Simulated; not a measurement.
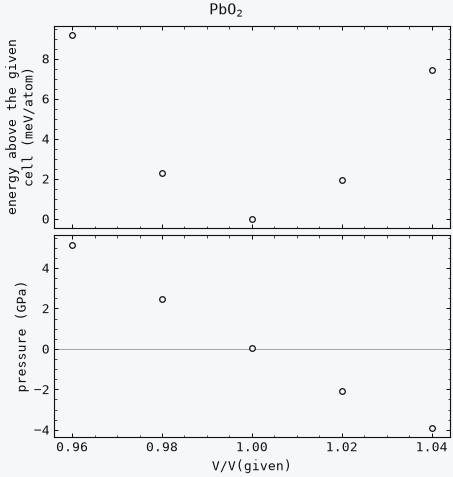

Plotted: energy above the given cell and pressure against V/V(given) for PbO₂, space group P4_2/mnm (No. 136) (cell built by us, not taken from a database).

Cell as given: a = 5.038 Å, b = 5.038 Å, c = 3.479 Å, α = 90.00°, β = 90.00°, γ = 90.00°; 6 atoms.

Calculation: plane-wave density functional theory, PAW datasets, Gaussian smearing 0.05 eV: equation of state, the given zero-pressure cell scaled in volume with shape and atoms relaxed (as far as symmetry leaves them free). Level: BLYP with D3(BJ), no spin polarisation. The state reached is without moments.

exact exchange fraction 0; fraction rule fixed; exchange screening 0 1/Å; wave cutoff 420 eV; k mesh 6×6×8.

V(given) is 14.72 Å³/atom.

At which V/V(given) is the energy above the given cell least?

Answer. The lowest computed point is at V/V(given) 1.00 (0.00 meV/atom), and no other minimum shows.

How does the pressure vary with V/V(given)?

Answer. It falls from 5.15 GPa at V/V(given) 0.96 to −3.92 GPa at 1.04, and changes sign near 1.00.

Limits of the calculation: a gap on the mesh alone may be smaller or close between its points; no spin-orbit coupling, which matters for these elements.

The computed values:

| V/V(given) | energy above the given cell (meV/atom) | pressure (GPa) |
| --- | --- | --- |
| 0.96 | 9.17 | 5.15 |
| 0.98 | 2.28 | 2.46 |
| 1.00 | 0.00 | 0.03 |
| 1.02 | 1.94 | −2.06 |
| 1.04 | 7.44 | −3.92 |

Timing: 5 of the runs behind this (inputs of 6 atoms) took 12 to 18 s of wall time each (median 13 s), on 4 threads of Arm Neoverse V1. Launch command: `dft run input.yaml --threads 4 --pin off --max-ram 8192MiB --backend cpu --events-out ev --progress --plain --runs-dir out`. The hosts were shared, so the times are rough. The program was a development build.
